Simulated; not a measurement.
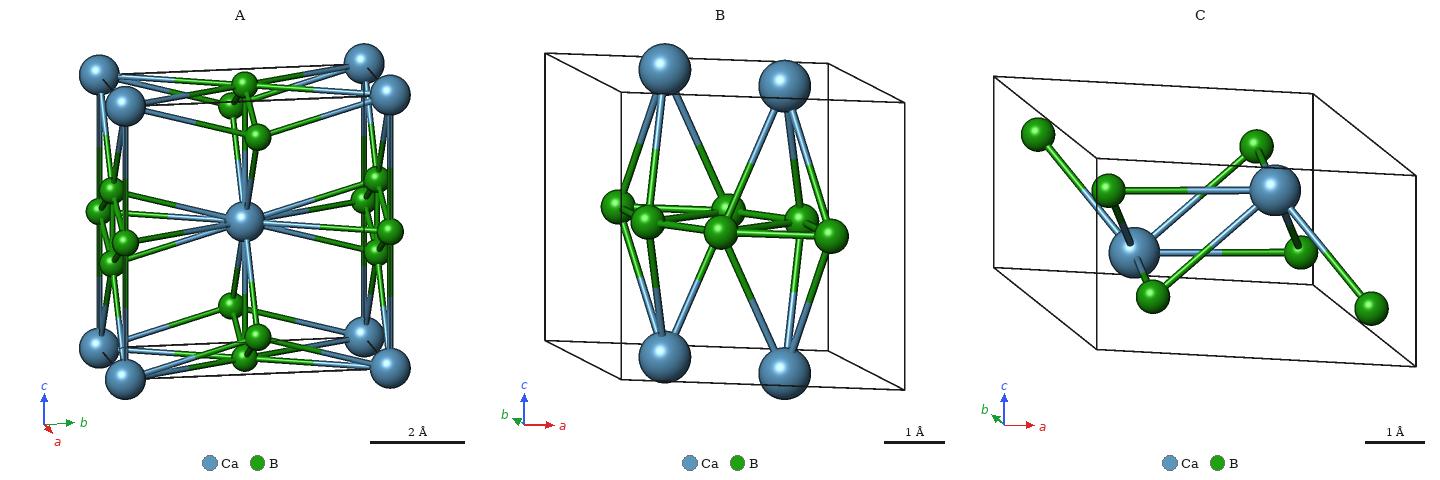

Three structures of CaB₃, each relaxed to rest (conventional cells in solid outline, small ones repeated, each panel with its own scale). Method: DFT PBE, scalar-relativistic, plane waves, PAW, without spin polarisation.

### Name the structure in each panel.

A: 8 atoms a cell on a body-centred orthorhombic lattice, Immm; B: 8 atoms a cell on a primitive hexagonal lattice, P6/mmm; C: 8 atoms a cell on a primitive hexagonal lattice, P6_3/mmc.

### Which of these is lowest in energy, and how far above it do the others lie?

A, then C (+53 meV/atom) and B (+381 meV/atom), energies at zero smearing.

### Collect the results in a table.

| panel | structure | E − E(lowest) (meV/atom) | volume (Å³/atom) | gap (eV) |
| --- | --- | --- | --- | --- |
| A | Immm | 0 | 13.2 | metal |
| C | P6_3/mmc | 53 | 11.3 | metal |
| B | P6/mmm | 381 | 12.6 | metal |

Some of these may be structure types tried for this composition rather than known phases, and the most stable form need not be among them. Gaps are taken on the k-mesh, the band path or extra points of each run.

Timing: 3 timed runs behind this (PBE cell relaxation; inputs of 4 to 8 atoms) took 40 to 93 s of wall time each, on one thread of Arm Neoverse V2 or Intel Xeon 6975P-C (Granite Rapids). The hosts were shared, and the program was a development build.
